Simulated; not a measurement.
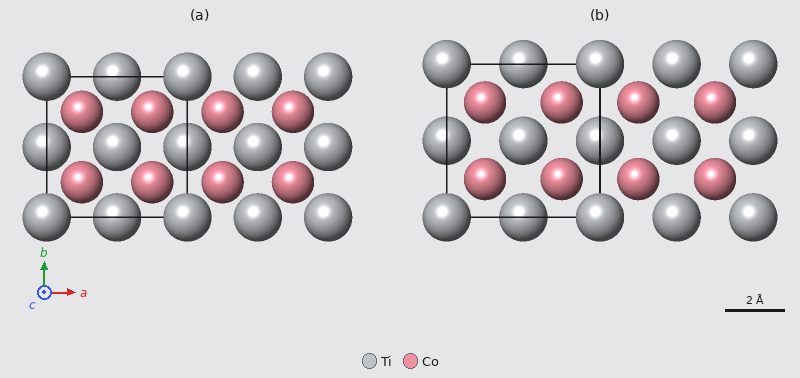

The structure of a crystal of TiCo (built on the zinc blende type) (coarse preliminary run) before (left) and after (right) a relaxation, at one scale.

A spheres-only model of the conventional cell (4 times the calculation's cell), repeated 2 × 1 × 1 with one cell outlined, seen along the c axis. Lengths and directions refer to the drawn axes.

Case: zinc blende type (F-43m, No. 216).

These are results of DFT r2SCAN, scalar-relativistic, plane waves, PAW, not measurements. Settings: plane-wave cutoff 500 eV; k-point mesh 6 × 6 × 6; occupations gaussian; smearing width 0.1 eV; collinear spin; cell and atoms relaxed; force threshold 0.04 eV/Å; at most 70 steps.

### Summarise the run.

The atoms keep their places relative to the cell (all moves are under 0.005 Å). The volume changes by +29.3 %, with a = b = c 4.830 → 5.262 Å (+8.9 %). Among the contacts that change: Co–Ti 2.091 → 2.278 Å. The space group stays F-43m (No. 216). After 4 accepted moves (5 points after the start) the energy has fallen by 395 meV per atom. All forces vanish by symmetry, so only the cell relaxes. Pressure: 38.57 GPa at the start and 0.01 GPa at the end. The SCF was repeated once at an unchanged geometry on a basis and grid sized afresh for the cell, which shifted the energy by 3.5 meV per atom at most. Cost: 76 s on 1 thread of Arm Neoverse V2, with other jobs on the host, peak memory 0.45 GiB.
